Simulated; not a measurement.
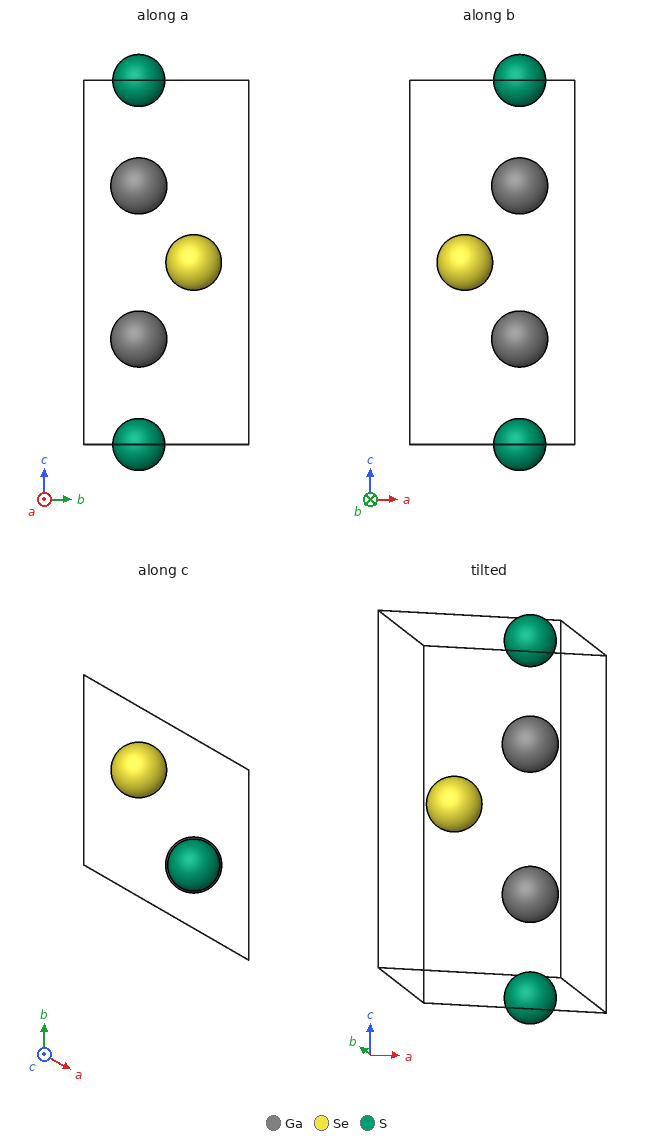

Drawn in the spheres-only manner and seen along the a axis, along the b axis, along the c axis and slightly off an axis. One conventional unit cell is framed, with atoms on its boundary repeated.

Lattice parameters: a = 4.021 Å, b = 4.021 Å, c = 7.701 Å, α = 90.00°, β = 90.00°, γ = 120.00°.

**From the views, write a table of Wyckoff sites, with free fractional coordinates to two decimals.**

Space group P-6m2 (No. 187).
```csv
atom,site,x,y,z
Ga,2i,0.6667,0.3333,0.29
Se,1d,0.3333,0.6667,0.50
S,1e,0.6667,0.3333,0.00
```

The model was built from a random cell made by a generator, so it need not be a real form of the compound. Atoms and cell were optimised with DFT PBE, scalar-relativistic, plane waves, PAW.

Time and hardware: the PBE cell relaxation behind this (4 atoms in its input) took 1.7 min on one thread of Intel Xeon 6975P-C (Granite Rapids), with a peak memory of 0.53 GiB. The host was shared, and the program was a development build.
